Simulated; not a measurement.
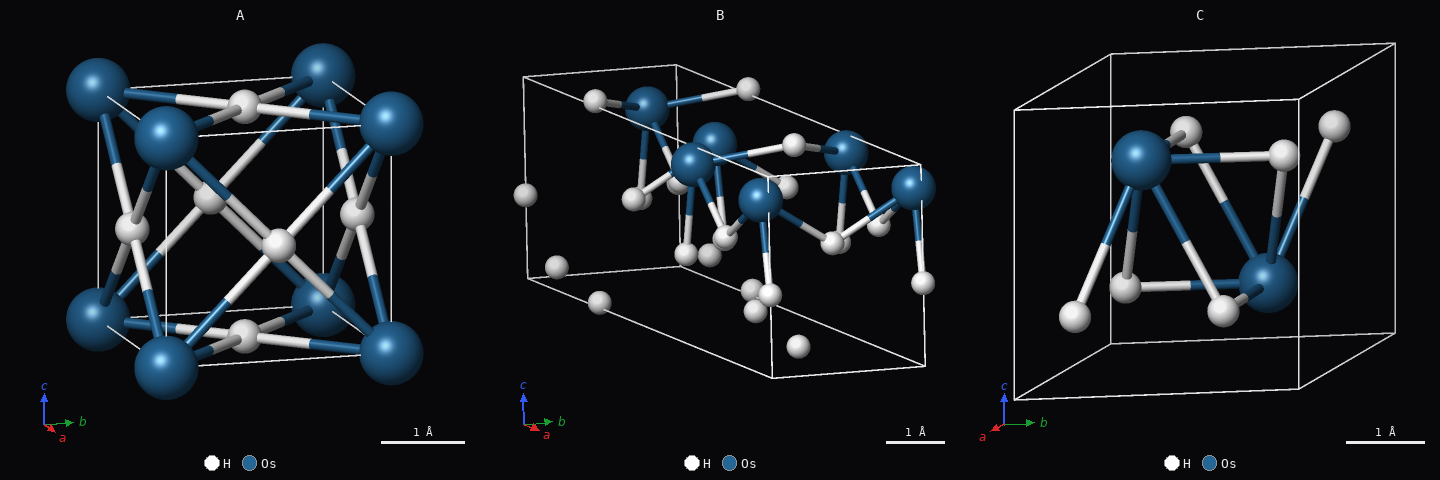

Three structures of H$_{3}$Os, each relaxed to rest (conventional cells in solid outline, small ones repeated, each panel with its own scale). Method: DFT PBE, scalar-relativistic, plane waves, PAW, without spin polarisation.

**What are the structures shown?**

A: Cu₃Au (L1₂) type, Pm-3m; B: 16 atoms a cell on a base-centred monoclinic lattice, Cm; C: 8 atoms a cell on a primitive hexagonal lattice, P6_3/mmc.

**Which of these is lowest in energy, and how far above it do the others lie?**

B, then A (+84 meV/atom) and C (+144 meV/atom), energies at zero smearing.

**Collect the results in a table.**

| panel | structure | E − E(lowest) (meV/atom) | volume (Å³/atom) | gap (eV) |
| --- | --- | --- | --- | --- |
| B | Cm | 0 | 6.9 | metal |
| A | Pm-3m | 84 | 5.8 | metal |
| C | P6_3/mmc | 144 | 5.8 | metal |

Some of these may be structure types tried for this composition rather than known phases, and the most stable form need not be among them. Gaps are taken on the k-mesh, the band path or extra points of each run.

Timing: 3 timed runs behind this (PBE cell relaxation; inputs of 4 to 8 atoms) took 11 s to 10 min of wall time each, on one thread of Intel Xeon at 2.7 GHz. Launch command: `dft run input.yaml --threads 1 --pin off --max-ram 2560MiB --backend cpu --events-out ev --progress --plain --runs-dir out`. The hosts were shared, and the program was a development build.
